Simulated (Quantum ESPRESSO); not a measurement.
# Projected density-of-states run, with input and output: TiI$_{2}$ (part 1 of 2)

System: TiI$_{2}$ (C2/m, 3 atoms in the cell).
Method: Kohn-Sham DFT of a periodic cell, PBEsol, DFT+U, GBRV 1.5 PBEsol, spin-polarised (Quantum ESPRESSO 7.5).

The structure was built on a prototype by a generator; it need not be a known phase.

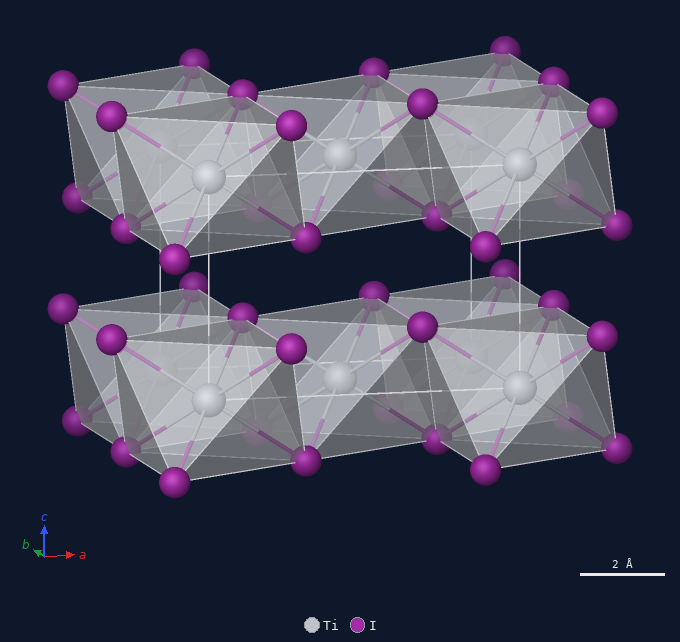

*The input geometry (polyhedral view of the cell 2 times as large as that of the calculation, set on its symmetry axes, seen slightly off an axis; polyhedra are completed across the faces of the cell).*

Input
```
&CONTROL
  calculation = 'scf'
  prefix = 'pwscf'
  outdir = './tmp'
  pseudo_dir = './pseudo'
  tprnfor = .true.
  disk_io = 'low'
/
&SYSTEM
  ibrav = 0
  nat = 3
  ntyp = 2
  ecutwfc = 45
  ecutrho = 360
  nbnd = 23
  occupations = 'smearing'
  smearing = 'gaussian'
  degauss = 0.00367493
  nspin = 2
  starting_magnetization(1) = 0.1667
  starting_magnetization(2) = 0
  nosym = .true.
/
&ELECTRONS
  conv_thr = 1.2d-07
  electron_maxstep = 120
  mixing_beta = 0.3
  mixing_ndim = 12
  startingpot = 'file'
  mixing_fixed_ns = 5
/
ATOMIC_SPECIES
Ti    47.8670 ti_pbesol_v1.4.uspp.F.UPF
I    126.9045 i_pbesol_v1.uspp.F.UPF
CELL_PARAMETERS angstrom
   3.8531428500   -2.3620532100    0.0000000000
   3.8531428500    2.3620532100    0.0000000000
  -0.0037934700    0.0000000000    5.4337394100
ATOMIC_POSITIONS crystal
Ti     0.0000000000    0.0000000000    0.0000000000
I      0.6879000000    0.6879000000    0.2889000000
I      0.3121000000    0.3121000000    0.7111000000
K_POINTS automatic
2 2 2 0 0 0
HUBBARD {ortho-atomic}
U Ti-3d 6.0
```

File nscf.in
```
&CONTROL
  calculation = 'nscf'
  prefix = 'pwscf'
  outdir = './tmp'
  pseudo_dir = './pseudo'
  disk_io = 'low'
/
&SYSTEM
  ibrav = 0
  nat = 3
  ntyp = 2
  ecutwfc = 45
  ecutrho = 360
  nbnd = 23
  occupations = 'tetrahedra_opt'
  nspin = 2
  starting_magnetization(1) = 0.1667
  starting_magnetization(2) = 0
  nosym = .true.
/
&ELECTRONS
  conv_thr = 1d-08
  electron_maxstep = 120
  mixing_beta = 0.3
  mixing_ndim = 12
  startingpot = 'file'
  mixing_fixed_ns = 5
/
ATOMIC_SPECIES
Ti    47.8670 ti_pbesol_v1.4.uspp.F.UPF
I    126.9045 i_pbesol_v1.uspp.F.UPF
CELL_PARAMETERS angstrom
   3.8531428500   -2.3620532100    0.0000000000
   3.8531428500    2.3620532100    0.0000000000
  -0.0037934700    0.0000000000    5.4337394100
ATOMIC_POSITIONS crystal
Ti     0.0000000000    0.0000000000    0.0000000000
I      0.6879000000    0.6879000000    0.2889000000
I      0.3121000000    0.3121000000    0.7111000000
K_POINTS automatic
3 3 3 0 0 0
HUBBARD {ortho-atomic}
U Ti-3d 6.0
```

File projwfc.in
```
&PROJWFC
  prefix = 'pwscf'
  outdir = './tmp'
  filpdos = 'p'
  Emin = -9
  Emax = 16
  DeltaE = 0.05
/
```

File start.in
```
&CONTROL
  calculation = 'scf'
  prefix = 'pwscf'
  outdir = './tmp'
  pseudo_dir = './pseudo'
  disk_io = 'nowf'
/
&SYSTEM
  ibrav = 0
  nat = 3
  ntyp = 2
  ecutwfc = 45
  ecutrho = 360
  nbnd = 23
  occupations = 'smearing'
  smearing = 'gaussian'
  degauss = 0.00367493
  nspin = 2
  starting_magnetization(1) = 0.1667
  starting_magnetization(2) = 0
  nosym = .true.
/
&ELECTRONS
  conv_thr = 1.2d-07
  electron_maxstep = 1
  mixing_beta = 0.3
  mixing_ndim = 12
  scf_must_converge = .false.
/
ATOMIC_SPECIES
Ti    47.8670 ti_pbesol_v1.4.uspp.F.UPF
I    126.9045 i_pbesol_v1.uspp.F.UPF
CELL_PARAMETERS angstrom
   3.8531428500   -2.3620532100    0.0000000000
   3.8531428500    2.3620532100    0.0000000000
  -0.0037934700    0.0000000000    5.4337394100
ATOMIC_POSITIONS crystal
Ti     0.0000000000    0.0000000000    0.0000000000
I      0.6879000000    0.6879000000    0.2889000000
I      0.3121000000    0.3121000000    0.7111000000
K_POINTS automatic
2 2 2 0 0 0
HUBBARD {ortho-atomic}
U Ti-3d 6.0
```

Run on 1 thread of Arm Neoverse V2, 24 GiB of memory available, shared host.

Run as:
```bash
OMP_NUM_THREADS=1 pw.x -in start.in > start.out
cp occup.txt tmp/pwscf.save/occup.txt
OMP_NUM_THREADS=1 pw.x -in pw.in > pw.out
OMP_NUM_THREADS=1 pw.x -in nscf.in > nscf.out
OMP_NUM_THREADS=1 projwfc.x -in projwfc.in > projwfc.out
```

Output
```
This program is part of the open-source Quantum ESPRESSO suite
     for quantum simulation of materials; please cite
         "P. Giannozzi et al., J. Phys.:Condens. Matter 21 395502 (2009);
         "P. Giannozzi et al., J. Phys.:Condens. Matter 29 465901 (2017);
         "P. Giannozzi et al., J. Chem. Phys. 152 154105 (2020);
          URL
     in publications or presentations arising from this work. More details at

     G-vector sticks info
     --------------------
     sticks:   dense  smooth     PW     G-vecs:    dense   smooth      PW
     Sum        1849     937    267                76937    27263    4273

     Using Slab Decomposition

     bravais-lattice index     =            0
     lattice parameter (alat)  =       8.5406  a.u.
     unit-cell volume          =     667.4676 (a.u.)^3
     number of atoms/cell      =            3
     number of atomic types    =            2
     number of electrons       =        26.00
     number of Kohn-Sham states=           23
     kinetic-energy cutoff     =      45.0000  Ry
     charge density cutoff     =     360.0000  Ry
     scf convergence threshold =      1.2E-07
     mixing beta               =       0.3000
     number of iterations used =           12  plain     mixing
     Exchange-correlation= SLA  PW   PSX  PSC
                           (   1   4  10   8   0   0   0)
     Hubbard projectors: ortho-atomic
     Hubbard parameters of DFT+U (Dudarev formulation) in eV:
     U(Ti-3d) =  6.0000

     Internal variables: lda_plus_u =T, lda_plus_u_kind = 0

     Internal variables: orbital_resolved =F, hub_pot_fix =F, apply_U = F

     celldm(1)=   8.540643  celldm(2)=   0.000000  celldm(3)=   0.000000
     celldm(4)=   0.000000  celldm(5)=   0.000000  celldm(6)=   0.000000

     crystal axes: (cart. coord. in units of alat)
               a(1) = (   0.852557  -0.522634   0.000000 )
               a(2) = (   0.852557   0.522634   0.000000 )
               a(3) = (  -0.000839   0.000000   1.202284 )

     reciprocal axes: (cart. coord. in units 2 pi/alat)
               b(1) = (  0.586471 -0.956692  0.000409 )
               b(2) = (  0.586471  0.956692  0.000409 )
               b(3) = ( -0.000000  0.000000  0.831750 )

     PseudoPot. # 1 for Ti read from file:
     ti_pbesol_v1.4.uspp.F.UPF
     Pseudo is Ultrasoft + core correction, Zval = 12.0
     Generated by new atomic code, or converted to UPF format
     Using radial grid of  851 points,  6 beta functions with:
                l(1) =   0
                l(2) =   0
                l(3) =   1
                l(4) =   1
                l(5) =   2
                l(6) =   2
     Q(r) pseudized with  6 coefficients,  rinner =    1.000   1.000   1.000
                                                       1.000   1.000

     PseudoPot. # 2 for I  read from file:
     i_pbesol_v1.uspp.F.UPF
     Pseudo is Ultrasoft + core correction, Zval =  7.0
     Generated by new atomic code, or converted to UPF format
     Using radial grid of  893 points,  6 beta functions with:
                l(1) =   0
                l(2) =   0
                l(3) =   1
                l(4) =   1
                l(5) =   2
                l(6) =   2
     Q(r) pseudized with  8 coefficients,  rinner =    1.500   1.500   1.500
                                                       1.500   1.500

     atomic species   valence    mass     pseudopotential
     Ti               12.00    47.86700     Ti( 1.00)
     I                 7.00   126.90450     I ( 1.00)

     Starting magnetic structure
     atomic species   magnetization
     Ti              0.167
     I               0.000

     No symmetry found

   Cartesian axes

     site n.     atom                  positions (alat units)
         1        Ti     tau(   1) = (   0.0000000   0.0000000   0.0000000  )
         2        I      tau(   2) = (   1.1727053  -0.0000000   0.3473399  )
         3        I      tau(   3) = (   0.5315692  -0.0000000   0.8549442  )

     number of k points=     8  Gaussian smearing, width (Ry)=  0.0037
                       cart. coord. in units 2pi/alat
        k(    1) = (   0.0000000   0.0000000   0.0000000), wk =   0.1250000
        k(    2) = (   0.0000000   0.0000000  -0.4158751), wk =   0.1250000
        k(    3) = (  -0.2932355  -0.4783459  -0.0002047), wk =   0.1250000
        k(    4) = (  -0.2932355  -0.4783459  -0.4160798), wk =   0.1250000
        k(    5) = (  -0.2932355   0.4783459  -0.0002047), wk =   0.1250000
        k(    6) = (  -0.2932355   0.4783459  -0.4160798), wk =   0.1250000
        k(    7) = (  -0.5864711   0.0000000  -0.0004094), wk =   0.1250000
        k(    8) = (  -0.5864711   0.0000000  -0.4162845), wk =   0.1250000

     Dense  grid:    76937 G-vectors     FFT dimensions: (  54,  54,  64)

     Smooth grid:    27263 G-vectors     FFT dimensions: (  40,  40,  45)

     Check: negative core charge=   -0.000004
     Generating pointlists ...
     new r_m :   0.2622 (alat units)  2.2396 (a.u.) for type    1
     new r_m :   0.2622 (alat units)  2.2396 (a.u.) for type    2

     The initial density is read from file :
     ./tmp/pwscf.save/charge-density

     negative rho (up, down):  0.000E+00 1.574E-03
     Number of Hubbard iterations with fixed ns =  5

     STARTING HUBBARD OCCUPATIONS:

     =================== HUBBARD OCCUPATIONS ===================
     ------------------------ ATOM    1 ------------------------
     Tr[ns(  1)] (up, down, total) =   2.00000  0.00000  2.00000
     Atomic magnetic moment for atom   1 =   2.00000
     SPIN  1
     eigenvalues:
       0.000  0.000  0.000  1.000  1.000
     eigenvectors (columns):
       1.000  0.000  0.000  0.000  0.000
       0.000  0.000  0.000  1.000  0.000
       0.000  0.000  0.000  0.000  1.000
       0.000  1.000  0.000  0.000  0.000
       0.000  0.000  1.000  0.000  0.000
     occupation matrix ns (before diag.):
       0.000  0.000  0.000  0.000  0.000
       0.000  1.000  0.000  0.000  0.000
       0.000  0.000  1.000  0.000  0.000
       0.000  0.000  0.000  0.000  0.000
       0.000  0.000  0.000  0.000  0.000
     SPIN  2
     eigenvalues:
       0.000  0.000  0.000  0.000  0.000
     eigenvectors (columns):
       1.000  0.000  0.000  0.000  0.000
       0.000  1.000  0.000  0.000  0.000
       0.000  0.000  1.000  0.000  0.000
       0.000  0.000  0.000  1.000  0.000
       0.000  0.000  0.000  0.000  1.000
     occupation matrix ns (before diag.):
       0.000  0.000  0.000  0.000  0.000
       0.000  0.000  0.000  0.000  0.000
       0.000  0.000  0.000  0.000  0.000
       0.000  0.000  0.000  0.000  0.000
       0.000  0.000  0.000  0.000  0.000

     Number of occupied Hubbard levels =    2.0000

     Atomic wfc used for Hubbard projectors are orthogonalized

     Starting wfcs are   18 randomized atomic wfcs +    5 random wfcs

     Self-consistent Calculation

     iteration #  1     ecut=    45.00 Ry     beta= 0.30
     Davidson diagonalization with overlap
     c_bands:  1 eigenvalues not converged
     c_bands:  1 eigenvalues not converged
     ethr =  1.00E-05,  avg # of iterations = 14.7

     =================== HUBBARD OCCUPATIONS ===================
     ------------------------ ATOM    1 ------------------------
     Tr[ns(  1)] (up, down, total) =   2.01521  0.09618  2.11139
     Atomic magnetic moment for atom   1 =   1.91904
     SPIN  1
     eigenvalues:
       0.012  0.029  0.036  0.969  0.970
     eigenvectors (columns):
       0.999  0.000  0.028  0.015 -0.000
       0.013  0.000  0.076 -0.997  0.001
       0.000  0.049  0.000  0.001  0.999
      -0.029 -0.000  0.997  0.076 -0.000
       0.000 -0.999 -0.000  0.000  0.049
     occupation matrix ns (before diag.):
       0.012 -0.015 -0.000  0.002 -0.000
      -0.015  0.963  0.000 -0.071  0.000
      -0.000  0.000  0.967 -0.000  0.046
       0.002 -0.071 -0.000  0.042 -0.000
      -0.000  0.000  0.046 -0.000  0.031
     SPIN  2
     eigenvalues:
       0.004  0.006  0.007  0.030  0.049
     eigenvectors (columns):
       0.593  0.001 -0.803  0.000 -0.051
      -0.510  0.000 -0.326  0.000 -0.796
      -0.000  0.706  0.001  0.709  0.000
       0.623 -0.000  0.498 -0.000 -0.603
      -0.000  0.709  0.000 -0.706 -0.000
     occupation matrix ns (before diag.):
       0.006  0.003  0.000 -0.000 -0.000
       0.003  0.033  0.000  0.021 -0.000
       0.000  0.000  0.018  0.000 -0.012
      -0.000  0.021  0.000  0.021  0.000
      -0.000 -0.000 -0.012  0.000  0.018

     Number of occupied Hubbard levels =    2.1114

     RESET ns to initial values (iter <= mixing_fixed_ns)

     negative rho (up, down):  0.000E+00 1.598E-03

     total energy              =    -249.24674216 Ry
     estimated scf accuracy    <       0.32898932 Ry

     total magnetization       =     2.00 Bohr mag/cell
     absolute magnetization    =     2.08 Bohr mag/cell

     iteration #  2     ecut=    45.00 Ry     beta= 0.30
     Davidson diagonalization with overlap
     ethr =  1.27E-03,  avg # of iterations =  1.8

     RESET ns to initial values (iter <= mixing_fixed_ns)

     negative rho (up, down):  0.000E+00 1.606E-03

     total energy              =    -249.27955204 Ry
     estimated scf accuracy    <       0.04421282 Ry

     total magnetization       =     2.00 Bohr mag/cell
     absolute magnetization    =     2.11 Bohr mag/cell

     iteration #  3     ecut=    45.00 Ry     beta= 0.30
     Davidson diagonalization with overlap
     ethr =  1.70E-04,  avg # of iterations =  1.6

     RESET ns to initial values (iter <= mixing_fixed_ns)

     negative rho (up, down):  0.000E+00 1.620E-03

     total energy              =    -249.28589117 Ry
     estimated scf accuracy    <       0.01117590 Ry

     total magnetization       =     2.00 Bohr mag/cell
     absolute magnetization    =     2.10 Bohr mag/cell

     iteration #  4     ecut=    45.00 Ry     beta= 0.30
     Davidson diagonalization with overlap
     ethr =  4.30E-05,  avg # of iterations =  2.4

     RESET ns to initial values (iter <= mixing_fixed_ns)

     negative rho (up, down):  0.000E+00 1.633E-03

     total energy              =    -249.28724462 Ry
     estimated scf accuracy    <       0.00080160 Ry

     total magnetization       =     2.00 Bohr mag/cell
     absolute magnetization    =     2.07 Bohr mag/cell

     iteration #  5     ecut=    45.00 Ry     beta= 0.30
     Davidson diagonalization with overlap
     ethr =  3.08E-06,  avg # of iterations =  4.0

     RESET ns to initial values (iter <= mixing_fixed_ns)

     negative rho (up, down):  0.000E+00 1.633E-03

     total energy              =    -249.28739419 Ry
     estimated scf accuracy    <       0.00008924 Ry

     total magnetization       =     2.00 Bohr mag/cell
     absolute magnetization    =     2.07 Bohr mag/cell

     iteration #  6     ecut=    45.00 Ry     beta= 0.30
     Davidson diagonalization with overlap
     ethr =  3.43E-07,  avg # of iterations =  2.2

     negative rho (up, down):  0.000E+00 1.633E-03

     total energy              =    -249.28742428 Ry
     estimated scf accuracy    <       0.00577018 Ry

     total magnetization       =     2.00 Bohr mag/cell
     absolute magnetization    =     2.06 Bohr mag/cell

     iteration #  7     ecut=    45.00 Ry     beta= 0.30
     Davidson diagonalization with overlap
     ethr =  3.43E-07,  avg # of iterations =  1.0

     negative rho (up, down):  0.000E+00 1.633E-03

     total energy              =    -249.28731466 Ry
     estimated scf accuracy    <       0.00576609 Ry

     total magnetization       =     2.00 Bohr mag/cell
     absolute magnetization    =     2.06 Bohr mag/cell

     iteration #  8     ecut=    45.00 Ry     beta= 0.30
     Davidson diagonalization with overlap
     ethr =  3.43E-07,  avg # of iterations =  1.0

     negative rho (up, down):  0.000E+00 1.631E-03

     total energy              =    -249.28783979 Ry
     estimated scf accuracy    <       0.00581077 Ry

     total magnetization       =     2.00 Bohr mag/cell
     absolute magnetization    =     2.06 Bohr mag/cell

     iteration #  9     ecut=    45.00 Ry     beta= 0.30
     Davidson diagonalization with overlap
     ethr =  3.43E-07,  avg # of iterations =  1.0

     negative rho (up, down):  0.000E+00 1.631E-03

     total energy              =    -249.28786446 Ry
     estimated scf accuracy    <       0.00561442 Ry

     total magnetization       =     2.00 Bohr mag/cell
     absolute magnetization    =     2.07 Bohr mag/cell

     iteration # 10     ecut=    45.00 Ry     beta= 0.30
     Davidson diagonalization with overlap
     ethr =  3.43E-07,  avg # of iterations =  1.0

     negative rho (up, down):  0.000E+00 1.631E-03

     total energy              =    -249.28794881 Ry
     estimated scf accuracy    <       0.00561428 Ry

     total magnetization       =     2.00 Bohr mag/cell
     absolute magnetization    =     2.07 Bohr mag/cell

[... 66 further cycles ...]
     iteration # 77     ecut=    45.00 Ry     beta= 0.30
     Davidson diagonalization with overlap
     ethr =  3.76E-08,  avg # of iterations =  2.0

     negative rho (up, down):  0.000E+00 1.615E-03

     total energy              =    -249.34241340 Ry
     estimated scf accuracy    <       0.00000442 Ry

     total magnetization       =     2.00 Bohr mag/cell
     absolute magnetization    =     2.17 Bohr mag/cell

     iteration # 78     ecut=    45.00 Ry     beta= 0.30
     Davidson diagonalization with overlap
     ethr =  1.70E-08,  avg # of iterations =  2.1

     negative rho (up, down):  0.000E+00 1.615E-03

     total energy              =    -249.34244291 Ry
     estimated scf accuracy    <       0.00000268 Ry

     total magnetization       =     2.00 Bohr mag/cell
     absolute magnetization    =     2.17 Bohr mag/cell

     iteration # 79     ecut=    45.00 Ry     beta= 0.30
     Davidson diagonalization with overlap
     ethr =  1.03E-08,  avg # of iterations =  2.0

     negative rho (up, down):  0.000E+00 1.615E-03

     total energy              =    -249.34225425 Ry
     estimated scf accuracy    <       0.00000243 Ry

     total magnetization       =     2.00 Bohr mag/cell
     absolute magnetization    =     2.17 Bohr mag/cell

     iteration # 80     ecut=    45.00 Ry     beta= 0.30
     Davidson diagonalization with overlap
     ethr =  9.36E-09,  avg # of iterations =  3.3

     negative rho (up, down):  0.000E+00 1.615E-03

     total energy              =    -249.34207123 Ry
     estimated scf accuracy    <       0.00000166 Ry

     total magnetization       =     2.00 Bohr mag/cell
     absolute magnetization    =     2.17 Bohr mag/cell

     iteration # 81     ecut=    45.00 Ry     beta= 0.30
     Davidson diagonalization with overlap
     ethr =  6.38E-09,  avg # of iterations =  3.8

     negative rho (up, down):  0.000E+00 1.616E-03

     total energy              =    -249.34226388 Ry
     estimated scf accuracy    <       0.00000283 Ry

     total magnetization       =     2.00 Bohr mag/cell
     absolute magnetization    =     2.16 Bohr mag/cell
```

Cost: the Quantum ESPRESSO run behind this (3 atoms in its input) took 4.8 min (wall time) on one thread of Arm Neoverse V2. The machine was shared, so the time is rough.
